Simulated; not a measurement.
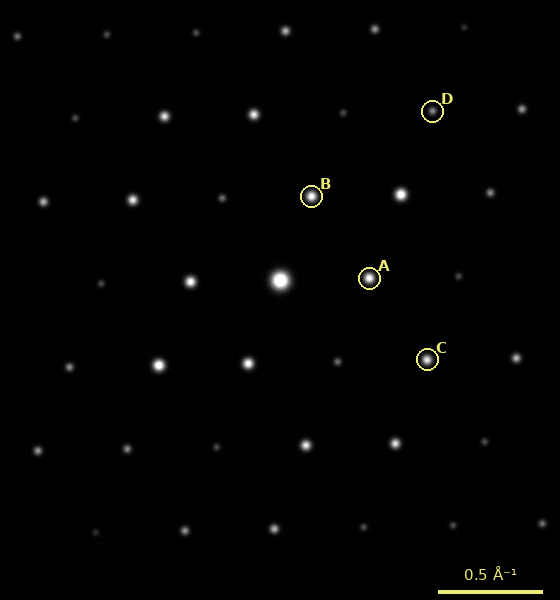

Computed electron diffraction pattern, 300 kV, single scattering only, B = 0.5 Å². The zone axis points towards the electron source and the pattern is seen from the source side.

Crystal: MnO2, space group Pnnm (No. 58), a = 4.144 Å, b = 4.392 Å, c = 2.801 Å. Structure: the geometry relaxed (final pressure about 20 GPa) with the program, DFT, PAW plane waves, r2scan; the starting structure was generated, so it need not be a known form of this composition.

```cif
data_structure
_symmetry_space_group_name_H-M 'Pnnm'
_symmetry_Int_Tables_number 58
_cell_length_a 4.1442
_cell_length_b 4.3923
_cell_length_c 2.8007
_cell_angle_alpha 90.000
_cell_angle_beta 90.000
_cell_angle_gamma 90.000
_cell_volume 50.98
loop_
_atom_site_label
_atom_site_type_symbol
_atom_site_symmetry_multiplicity
_atom_site_Wyckoff_symbol
_atom_site_fract_x
_atom_site_fract_y
_atom_site_fract_z
_atom_site_occupancy
Mn1 Mn 2 c 0.00000 0.50000 0.00000 1
O1 O 4 g 0.27559 0.82872 0.00000 1
```

Spot A is indexed -1 0 1 and spot B 1 0 1.

### What are the indices of the remaining marked spots?

C = 2A − B = -3 0 1 (d = 1.239 Å). D = A + 2B = 1 0 3 (d = 0.911 Å).

### Find the zone axis.

The cross product of A and B is parallel to [010]; every spot obeys hu + kv + lw = 0.

### What are the spacings of A and B and the angle between them?

d(A) = 2.320 Å, d(B) = 2.320 Å, and the angle is 68.1°.

Timing: the run behind this (6 atoms in its input) needed 3.2 min on 2 threads (processor not recorded). Launch command: `dft run input.yaml --threads 2 --pin off --max-ram 4096MiB --backend cpu --events-out ev --progress --plain --runs-dir out`. The program was a development build.
